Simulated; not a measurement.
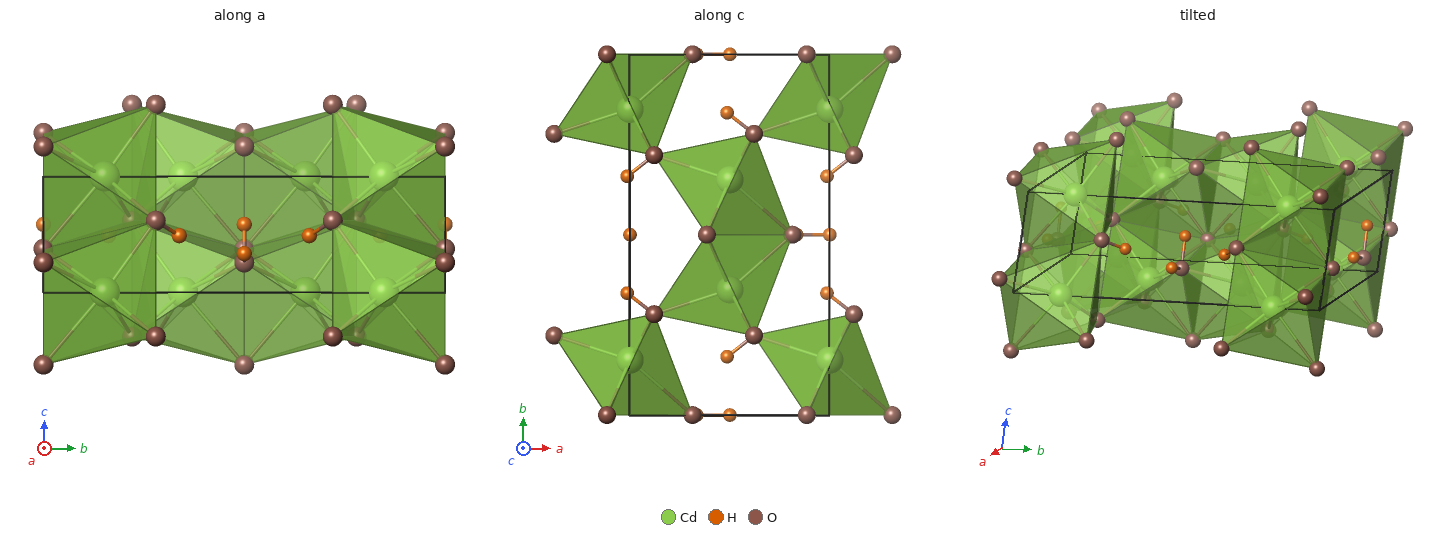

Polyhedral representation of a periodic structure, projected along the a axis, along the c axis and slightly off an axis. The frame is the conventional unit cell; atoms at its boundary are shown with their periodic copies. A few atoms beyond the faces are included. Cell: a = 6.487 Å, b = 10.155 Å, c = 3.381 Å, α = 90.00°, β = 119.88°, γ = 90.00°.

What does the picture show?

- This is CdH$_{2}$O$_{2}$.
- The structure has Cm (No. 8) symmetry and a base-centred monoclinic lattice.
- In the cell are 4 Cd, 8 H, 8 O, which makes 4 formula units.
- About every Cd there are six O at about 2.2 to 2.4 Å. Each H has one O at about 1.0 to 1.1 Å. O takes three kinds of site: 2a with four Cd at about 2.3 to 2.4 Å; 4b with three Cd and one H in a distorted tetrahedral arrangement (about 2.2 Å to Cd, 1.0 Å to H); 2a with two Cd and two H (about 2.3 Å to Cd, 1.1 Å to H). Some metal-metal contacts may not be counted.
- The bonds build a three-dimensional framework.

About the cell: it is a structure as deposited in the Crystallography Open Database, and it is unrelaxed. A calculation with the program used it as input.

At this level of theory the cell isn't at rest (compressed, at 6 GPa and force components up to 4.5 eV/Å), so its distances can differ from those at equilibrium, the more so the softer the solid.

Timing: the run behind this (10 atoms in its input) took 50 s of wall time on one thread (processor not recorded). The program was a development build.
